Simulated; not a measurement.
System: Ca, space group Im-3m (No. 229).

Starting cell:
```
CELL_PARAMETERS angstrom
-2.16331 2.16331 2.16331
2.16331 -2.16331 2.16331
2.16331 2.16331 -2.16331
ATOMIC_POSITIONS crystal
Ca 0.00000 0.00000 0.00000
```

One of the inputs:
```
crystal:
  lattice:
    - [-2.1340739405, 2.1340739405, 2.1340739405]
    - [2.1340739405, -2.1340739405, 2.1340739405]
    - [2.1340739405, 2.1340739405, -2.1340739405]
  atoms:
    - { symbol: Ca, position: [0.0, 0.0, 0.0] }
hamiltonian:
  xc: pbesol
  pseudopotentials:
    kind: paw
    paw:
      Ca: "pseudopotentials/Ca.paw"
basis:
  ecutwfc: 420
  fft_grid_basis: typed
kpoints:
  mp_grid: { grid: [12, 12, 12], shift: [0, 0, 0] }
magnetization:
  spin_polarized: false
scf:
  occupations: { method: fermi_dirac, width: 0.1 }
  lower_state_search: "off"
output:
  stress: true
```

Command:
```bash
dft run input.yaml --threads 2 --pin off --max-ram 5120MiB --backend cpu --events-out ev --progress --plain --runs-dir out
```

Calculation: plane-wave DFT, scalar-relativistic PAW made under PBE with cores redone for the functional, no dispersion; the given relaxed cell is scaled uniformly, energy at zero smearing counts from the unscaled cell, pressure at the given Fermi-Dirac smearing is positive in compression. Level: PBEsol, no spin polarisation.

wave cutoff 420 eV; smearing width 0.1 eV; k mesh 12×12×12.

V(given) is 40.50 Å³/atom.

What does the calculation give for the energy change per atom and pressure against V/V(given)? The V/V(given) takes the values 0.88, 0.92, 0.96, 1.00, 1.04, 1.08, 1.12.

A third-order Birch–Murnaghan fit gives V0 = 40.40 Å³/atom, B0 = 16.9 GPa. The energy change per atom is 34.50 meV at V/V(given) 0.88 and 27.57 meV at 1.12; the lowest computed point is at V/V(given) 1.00 (0.00 meV), in a single well. The pressure falls from 2.66 GPa at V/V(given) 0.88 to −1.67 GPa at 1.12, and changes sign near 1.00.

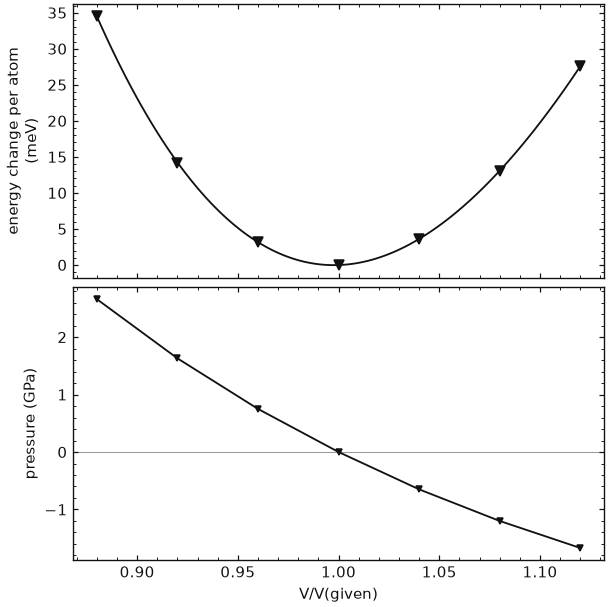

Timing: 7 timed runs behind this (PBEsol equation of state) took 0.58 to 0.88 s of wall time each (median 0.67 s), on 2 threads of Intel Xeon Platinum 8488C (Sapphire Rapids). The hosts were shared, so the times are rough. The program was a development build.
